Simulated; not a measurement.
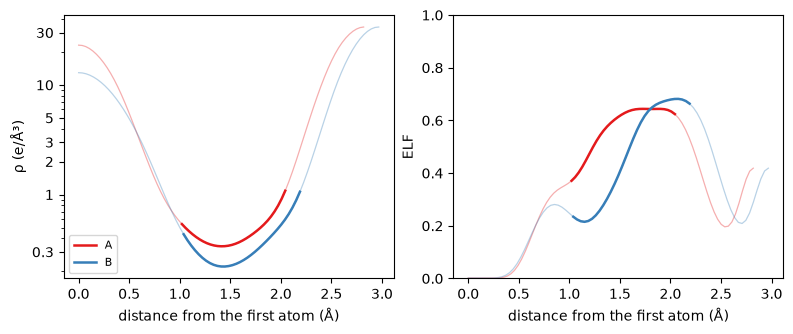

In2SbAs. Valence charge density (pseudo) and electron localisation function along straight lines between neighbouring atoms. Thin, pale parts lie inside the atomic spheres.

Space group Amm2; a structure generated by program, which may or may not match a known phase.

All numbers below come from an electronic-structure code, DFT PBE, scalar-relativistic, plane waves, PAW.

The density is the valence pseudo-density of a PAW calculation; it isn't the true density close to the nuclei.

Question: Which curve belongs to which contact (In–As and Sb–As)? The first atom named is at distance zero.

Answer: Curve A: Sb–As (2.82 Å): ρ at the midpoint is about 0.34 e/Å³; the ELF is about 0.60 at the midpoint. Curve B: In–As (2.97 Å): ρ is about 0.22 e/Å³ halfway; the ELF is about 0.40 at the midpoint and 0.20 at its lowest between the atoms.

Time and hardware: the PBE cell relaxation behind this (4 atoms in its input) took 10 min (wall time) on one thread of Intel Xeon at 2.7 GHz, with a peak memory of 0.93 GiB. The host was shared, and the program was a development build.
